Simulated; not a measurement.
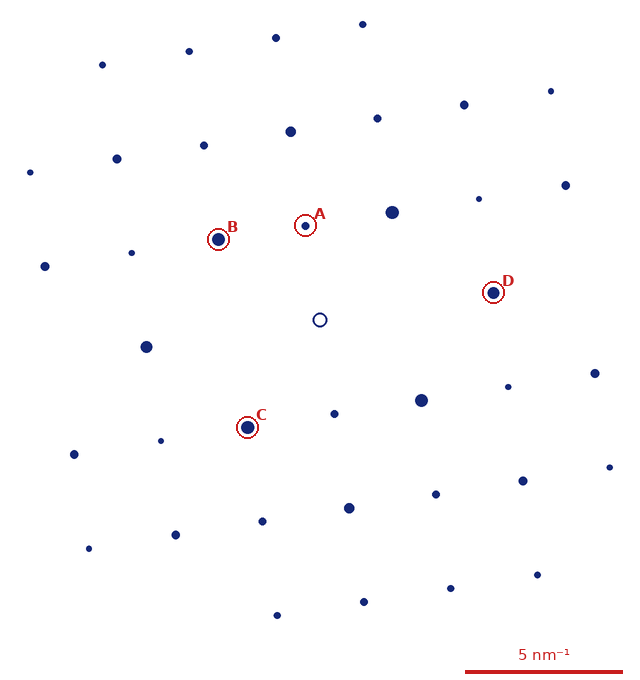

Computed electron diffraction pattern, 80 kV, single scattering only, B = 0.8 Å². The zone axis points towards the electron source and the pattern is seen from the source side.

Crystal: Ir, space group Cmcm (No. 63), a = 2.659 Å, b = 6.561 Å, c = 3.554 Å. Structure: the input geometry of an electronic-structure calculation (not necessarily at equilibrium); the starting structure was generated, so it need not be a known form of this composition.

Spot A is indexed 0 -2 0 and spot B 0 -2 -1.

**Index the other marked spots.**

C = −2A + B = 0 2 -1 (d = 2.411 Å). D = 2A − 2B = 0 0 2 (d = 1.777 Å).

**Give [uvw].**

The cross product of A and B is parallel to [100]; every spot obeys hu + kv + lw = 0.

**What are the spacings of A and B and the angle between them?**

d(A) = 3.281 Å, d(B) = 2.411 Å, and the angle is 42.7°.

Time and hardware: the run behind this (2 atoms in its input) needed 2.1 min on one thread of Intel Xeon Platinum 8259CL (Skylake/Cascade Lake). The host was shared, and the program was a development build.
